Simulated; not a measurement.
**Os: 5 runs along one coordinate**

System: Os (Fm-3m, 1 atom in the cell).
Method: DFT, RPBE, plane waves (420 eV) with PAW, scalar-relativistic, no spin polarisation.

The 5 runs differ only in the geometry, by an even scaling of the cell at fixed fractional positions.

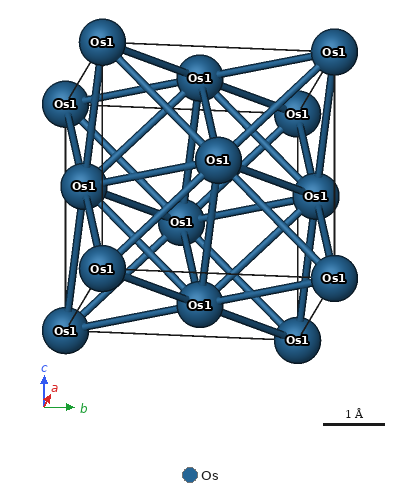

Figure 1. The structure of run 3 (ball-and-stick view of the cell 4 times as large as that of the calculation, set on its symmetry axes, seen at an oblique angle; atoms are numbered from 1 in the order of the input).

**Input of run 3**
```yaml
crystal:
  lattice:
    - [0.0, 1.9353434115, 1.9353434115]
    - [1.9353434115, 0.0, 1.9353434115]
    - [1.9353434115, 1.9353434115, 0.0]
  atoms:
    - { symbol: Os, position: [0.0, 0.0, 0.0] }
hamiltonian:
  xc: rpbe
  pseudopotentials:
    kind: paw
    paw:
      Os: "pseudopotentials/Os.paw"
basis:
  ecutwfc: 420
  fft_grid_basis: typed
kpoints:
  mp_grid: { grid: [16, 16, 16], shift: [0, 0, 0] }
magnetization:
  spin_polarized: false
scf:
  occupations: { method: fermi_dirac, width: 0.1 }
  lower_state_search: "off"
output:
  stress: true
```

Run 2 differs from it as follows:
```diff
-    - [0.0, 1.9353434115, 1.9353434115]
-    - [1.9353434115, 0.0, 1.9353434115]
-    - [1.9353434115, 1.9353434115, 0.0]
+    - [0.0, 1.9091869158, 1.9091869158]
+    - [1.9091869158, 0.0, 1.9091869158]
+    - [1.9091869158, 1.9091869158, 0.0]
```

**Results, with one run withheld**

| run | volume per atom (Å³) | free energy per atom, from the lowest run given (meV) | pressure (GPa) |
| --- | --- | --- | --- |
| 1 | 12.758 | 309.95 | 64.71 |
| 2 | 13.918 | ? | ? |
| 3 | 14.498 | 0.00 | −0.18 |
| 4 | 15.658 | 94.52 | −24.05 |
| 5 | 16.238 | 197.14 | −32.31 |

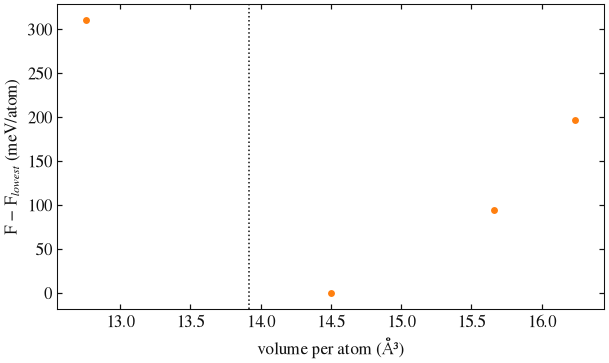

Figure 2. Free energy per atom of the runs given; the dotted line marks run 2.

Estimate the energy of run 2 from the others.

A quadratic polynomial in V^(−2/3) (the Birch–Murnaghan form), fitted to the 4 runs given, misses them by at most 1.64 meV per atom. With x = V^(−2/3) − 0.16677 Å⁻², it reads F = 2.914 − 3407.8 x + 1.3516e+06 x² (meV per atom). At run 2 it gives 31.88 meV per atom, and the run itself gives 28.70. The slope of the fit gives a pressure −dF/dV of 17.20 GPa there, and the run prints 16.68 GPa. The two needn't agree exactly: the fit is approximate, and the printed stress carries an error of its own. The fit has its minimum at 14.518 Å³ per atom, where V d²F/dV² gives 374 GPa: the bulk modulus at this level, since symmetry fixes the shape and the positions.

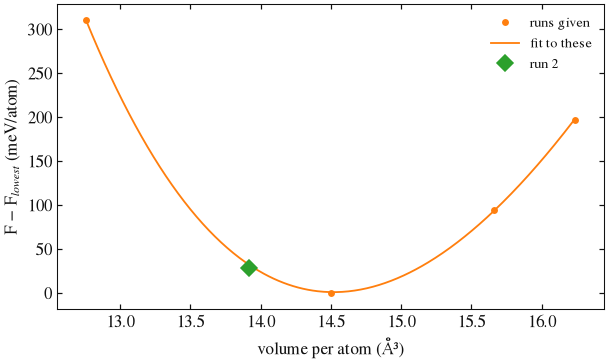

Figure 3. The fit and the withheld run.

**Output, shortened to warnings, some set-up lines, iterations and results (run 2)**
```
Basis set: ecut = 420 eV, 283 PW (Γ)
Symmetry: 48 space group operations
k-points: 145 of 4096
Initial density: superposition of atomic densities (neutral atoms: chi_scale 0, normalization atom), corrected by the library's trained network
[...]
SCF iter   1: F=—  HF=-11397.560406 eV  |F-HF|=—  |Δ(HF+E_count)|=         —  Δρ=4.63e-3  dr2=7.08e-4  ethr=1.77e-3  ⟨swp⟩=5.0  Hψ=8757  notcnv=0
SCF iter   2: F=—  HF=-11397.560455 eV  |F-HF|=—  |Δ(HF+E_count)|=   4.87e-5  Δρ=2.23e-3  dr2=1.07e-4  ethr=4.43e-6  ⟨swp⟩=2.3  Hψ=3456  notcnv=0
SCF iter   3: F=—  HF=-11397.560711 eV  |F-HF|=—  |Δ(HF+E_count)|=   2.56e-4  Δρ=8.61e-4  dr2=1.68e-5  ethr=6.67e-7  ⟨swp⟩=2.6  Hψ=2412  notcnv=0
SCF iter   4: F=—  HF=-11397.560754 eV  |F-HF|=—  |Δ(HF+E_count)|=   4.24e-5  Δρ=4.65e-5  dr2=1.90e-7  ethr=1.05e-7  ⟨swp⟩=2.1  Hψ=2380  notcnv=0
SCF iter   5: F=-11397.560754 eV  HF=-11397.560754 eV  |F-HF|=9.09e-10  |Δ(HF+E_count)|=   1.39e-8  Δρ=8.95e-6  dr2=3.20e-9  ethr=1.19e-9  ⟨swp⟩=2.3  Hψ=2523  notcnv=0
SCF iter   6: F=-11397.560754 eV  HF=-11397.560754 eV  |F-HF|=4.55e-11  |Δ(HF+E_count)|=   1.30e-9  Δρ=7.14e-7  dr2=6.01e-11  ethr=2.00e-11  ⟨swp⟩=1.6  Hψ=5206  notcnv=0
SCF 1 converged in 6 iterations: F = -11397.560754 eV  dr2 = 6.01e-11
SCF converged after 6 iterations
Free energy (F): -11397.560754 eV
Harris-Foulkes:  -11397.560754 eV  (|F-HF|=4.55e-11)
Internal energy: -11397.535114 eV  (E = F + TS)
E sigma→0 (E₀):  -11397.547934 eV
Entropy (-TS):   -0.025639 eV (-25.639 meV/atom)
Fermi energy:    26.183163 eV
--- Per-component energies (eV) ---
  E_band       = -61.003818
  E_kinetic    = 563.058592
  E_local      = -776.927920  (includes V_loc(G=0)·N_el)
  E_nonlocal   = -2.638059
  E_hartree    = 324.401881
  E_xc         = -267.400704
  E_vxc        = -284.589717  (∫ρ·V_xc dr)
  E_paw        = -9024.861423  (= ΣΔE_a)
  E_vpaw       = -208.710655  (= ΣTr[D̂ρ^β])
  E_aug_tail   = -0.000095  (compensation charges beyond the density's cutoff)
  E_ewald      = -2213.143629
  E_core_change = -0.023758  (= ΣΔE_core)
  E_smearing   = -0.025639  (= −TS)
  E_closure    = 0.000000  (closes the sum)
  Σ components = -11397.560754   (vs F -11397.560754, Δ=0.00e0)
--- Stress (GPa, compression-positive) ---
       16.682472       0.000000      -0.000000
        0.000000      16.682472       0.000000
        0.000000       0.000000      16.682472
  P = ⅓ Tr σ = 16.6825 GPa (166.825 kbar)
```

Notes: Spin–orbit coupling is left out, which matters for Os.

Run times: 5 timed runs behind this (RPBE equation of state) took 0.71 to 0.77 s of wall time each (median 0.74 s), on 2 threads (processor not recorded). The program was a development build.
